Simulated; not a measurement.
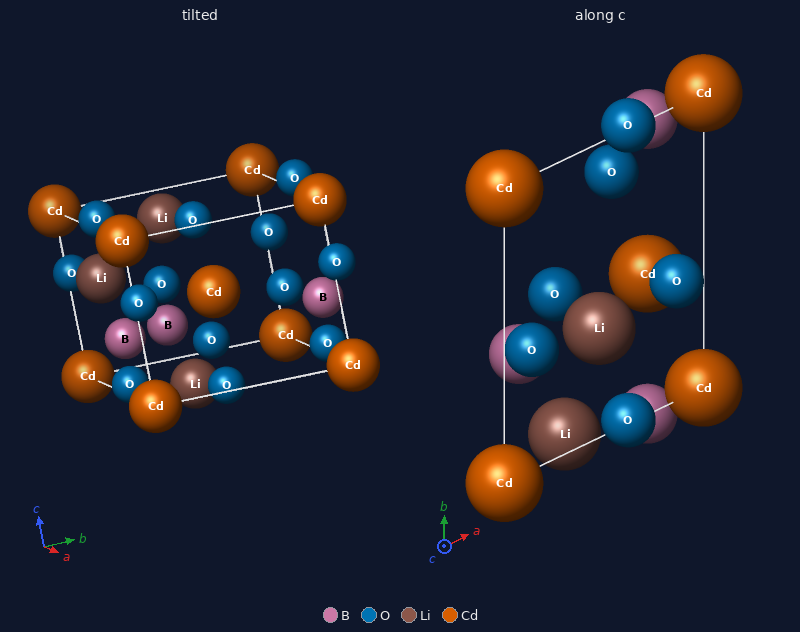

Spheres-only drawing of the structure, looking slightly off an axis and along the c axis. The unit cell is outlined; an atom on or near a face, edge or corner is repeated at each equivalent position.

LiCdBO3, a = 5.08 Å, b = 5.92 Å, c = 5.14 Å, α = 90.21°, β = 119.20°, γ = 67.75°.

Results below were computed with DFT, PAW plane waves, r2SCAN; the settings were a cutoff energy of 500 eV, a 5×4×4 sampling of the Brillouin zone, Gaussian smearing of 0.012 eV, no spin polarisation.

Q: What is the electronic character?

A: An insulator at this level, with a gap of 3.14 eV on the k-mesh (the true edges may lie between mesh points, so the gap can be somewhat smaller).

Q: Give the pressure and its sign.

A: The computed pressure is 24.1 GPa (compressed: it would expand). The stress isn't hydrostatic: its largest component is 38.2 GPa in size.

Where the cell comes from: a generated cell, made by putting these elements into a known structure type (the compound may or may not exist in this form), with the atoms shaken. No relaxation was applied. An electronic-structure calculation with the program was run on it.

At this level of theory the cell isn't at rest (compressed, at 24 GPa and force components up to 14.7 eV/Å), so its distances can differ from those at equilibrium, the more so the softer the solid.

Timing: the run behind this (12 atoms in its input) took 46 s (wall time) on one thread (processor not recorded). The command was `dft run input.yaml --threads 1 --pin off --max-ram 2560MiB --backend cpu --events-out ev --progress --plain --runs-dir out`. The program was a development build.
